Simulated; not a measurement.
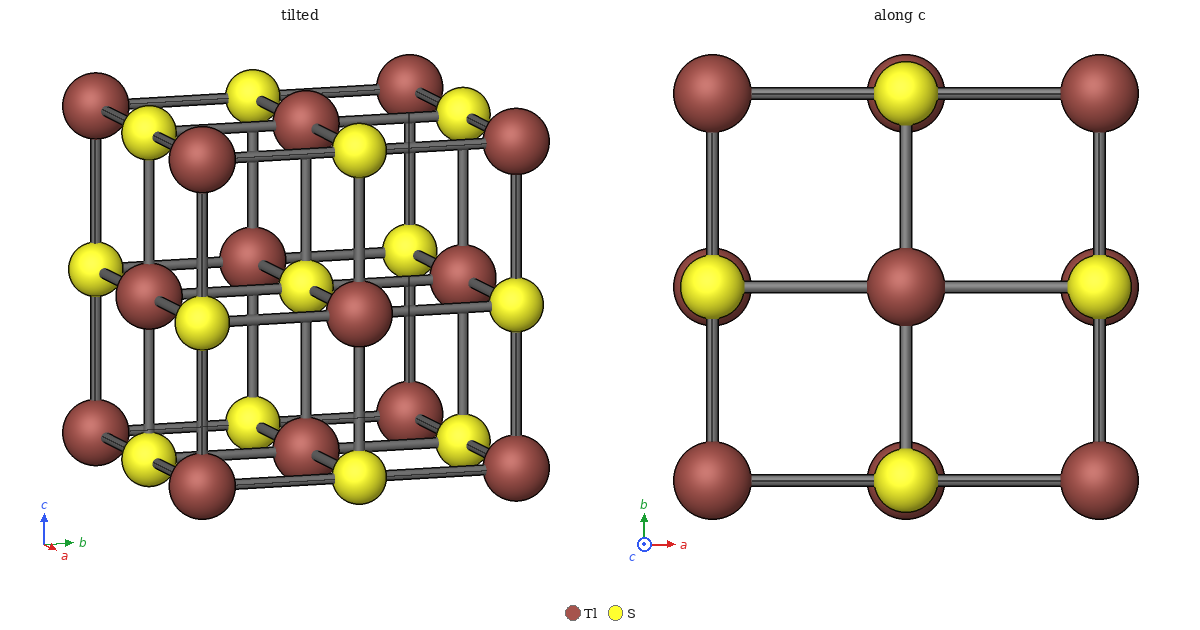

Ball-and-stick drawing of the structure, looking slightly off an axis and along the c axis. Thin lines show the conventional unit cell, with boundary atoms drawn in all their periodic places.

TlS, rock salt (NaCl type), space group Fm-3m (No. 225), a = 5.857 Å, b = 5.857 Å, c = 5.857 Å, α = 90.00°, β = 90.00°, γ = 90.00°. The model was built from a structure type filled with these elements by a generator (whether the compound takes this form wasn't checked). Earlier steps of the study may have refined or changed the cell and positions. The program was used for an electronic-structure calculation on it.

This one geometry was computed with an electronic-structure code (DFT, plane waves, PAW) at three levels of theory: r2SCAN, PBE with spin-orbit coupling and PBE.

**Which level gives the highest pressure at this volume, and what does that say about its equilibrium volume?**

Highest: PBE with spin-orbit coupling (-0.5 GPa) and PBE (0.0 GPa), which points to the largest equilibrium volume. Lowest, with the smallest volume: r2SCAN (-1.6 GPa). Levels within 0.5 GPa of each other can't be told apart.

**How does the band gap change with the level of theory?**

All levels give a metal.

**Collect the results in a table.**

| level | cutoff (eV) | k-mesh of the run's cell | gap (eV) | pressure (GPa) |
| --- | --- | --- | --- | --- |
| r2SCAN | 500 | 16×16×16 | metal | -1.6 |
| PBE with spin-orbit coupling | 420 | 16×16×16 | metal | -0.5 |
| PBE | 420 | 16×16×16 | metal | 0.0 |

Gaps are taken on the k-mesh or band path of each run.

Wall time of the runs with 2 atoms in the input: PBE single point, 19 s; PBE single point with spin-orbit coupling, 26 s; r2SCAN single point, 28 s. They ran on one thread of Intel Xeon Platinum 8559C (Emerald Rapids). Launch command: `dft run input.yaml --threads 1 --pin off --max-ram 2048MiB --backend cpu --events-out ev --progress --plain --runs-dir out`. The times give a sense of scale, and aren't a controlled comparison. The hosts were shared, and the program was a development build.
